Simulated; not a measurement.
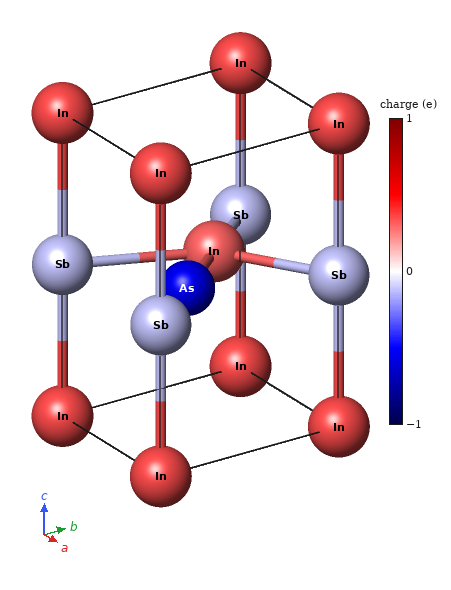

Shown here is a ball-and-stick view of the crystal, taken slightly off an axis. The simulation cell is outlined; an atom on or near a face, edge or corner is repeated at each equivalent position. The atoms of this In₂SbAs cell are coloured by their Bader charge.

Calculation details: DFT PBE, scalar-relativistic, plane waves, PAW; E_cut = 420 eV, a 12×12×8 mesh of k-points, Gaussian smearing of 0.1 eV, no spin polarisation.

Q: Which atoms are positive and which negative?

A: Most positive: In; most negative: As. Charges: about In +0.3 e; Sb -0.1 e; As -0.5 e.

Starting structure: a random cell made by a generator, so it need not be a real form of the compound. Earlier steps of the study may have refined or changed the cell and positions. A calculation with the program used it as input.

The PBE single point behind this (4 atoms in its input) took 3.1 min of wall time on one thread of Intel Xeon at 2.7 GHz, with a peak memory of 0.87 GiB. The host was shared, and the program was a development build.
